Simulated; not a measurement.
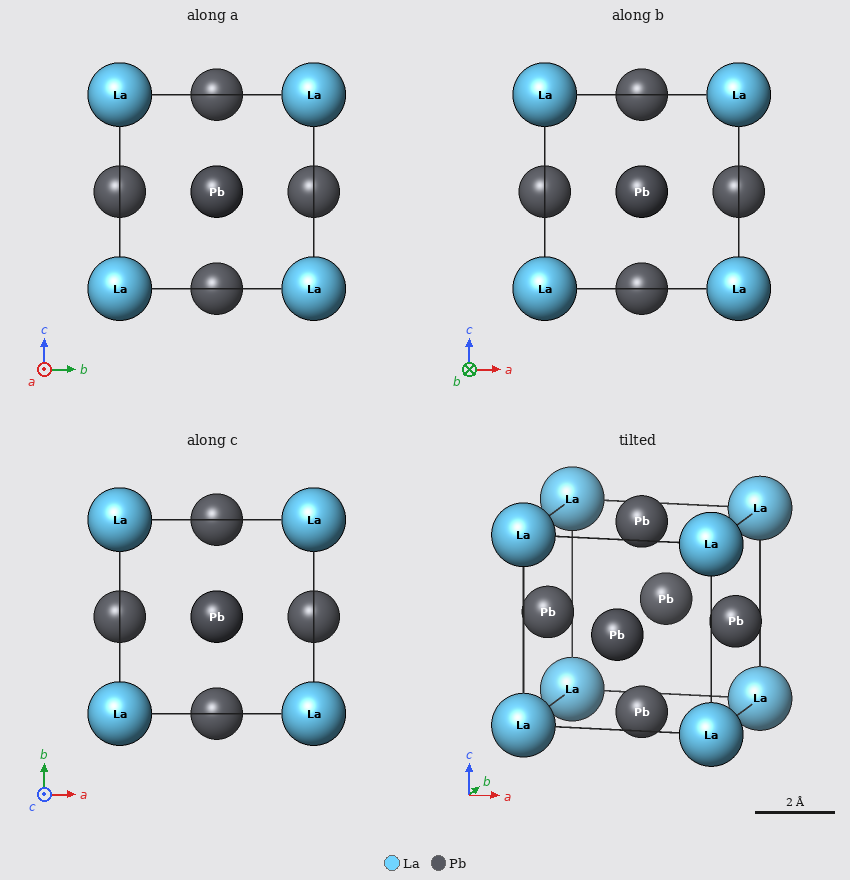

Structure drawing (spheres-only), viewed along the a axis, along the b axis, along the c axis and slightly off an axis. Thin lines show the conventional unit cell, with boundary atoms drawn in all their periodic places.

Lattice parameters: a = 4.949 Å, b = 4.949 Å, c = 4.949 Å, α = 90.00°, β = 90.00°, γ = 90.00°.

Question: Write the structure as a table of Wyckoff sites.

Answer: Space group Pm-3m (No. 221).
```
atom  site       x       y       z
  La    1a  0.0000  0.0000  0.0000
  Pb    3c  0.0000  0.5000  0.5000
```

The initial geometry was a structure type known for this compound. The cell was then set to another volume. A calculation with the program used it as input.

The r2SCAN single point behind this (4 atoms in its input) needed 9.7 s on 4 threads of Intel Xeon Platinum 8259CL (Skylake/Cascade Lake), with a peak memory of 0.81 GiB. The host was shared, and the program was a development build.
